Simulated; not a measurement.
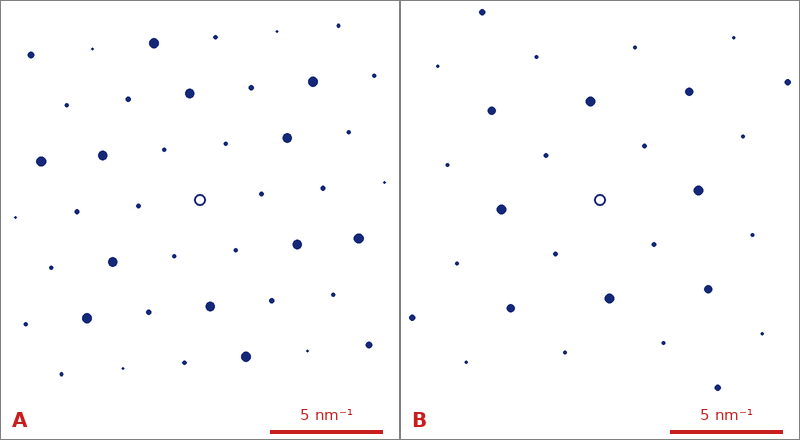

Kinematic electron diffraction patterns (300 kV, B = 0.5 Å², same scale, each along a low-index zone) of two structures of composition MoW, each relaxed at zero pressure with DFT PBE, scalar-relativistic, plane waves, PAW.

The structures (standard cells):
1. Pm-3m (No. 221), a = 3.172 Å, 2 atoms; generated start, possibly hypothetical
2. P2_13 (No. 198), a = 5.088 Å, 8 atoms; generated start, possibly hypothetical

Which pattern belongs to which structure, and along which zone?

Answer. A is structure 2 along [111] or an equivalent direction: hexagonal net of -1 1 0 at d = 3.60 Å and -1 0 1 at d = 3.60 Å, 60.0° apart. B is structure 1 along [001] or an equivalent direction: square net of 1 0 0 at d = 3.17 Å and 0 1 0 at d = 3.17 Å, 90.0° apart.

Which structure lies lowest at this level of theory, and by how much?

Answer. Structure 1 (Pm-3m, 15.95 Å³ an atom) is the lowest of these; structure 2 (P2_13, 16.47 Å³ an atom) lies about 380 meV an atom higher. These are static energies at 0 K; other structures, not shown, may lie lower still.

Of two timed runs behind this (PBE cell relaxation; inputs of 2 to 8 atoms), the shorter took 67 s of wall time and the longer 87 s, on one thread of Intel Xeon Platinum 8581C (Emerald Rapids). The hosts were shared with other jobs. The program was a development build.
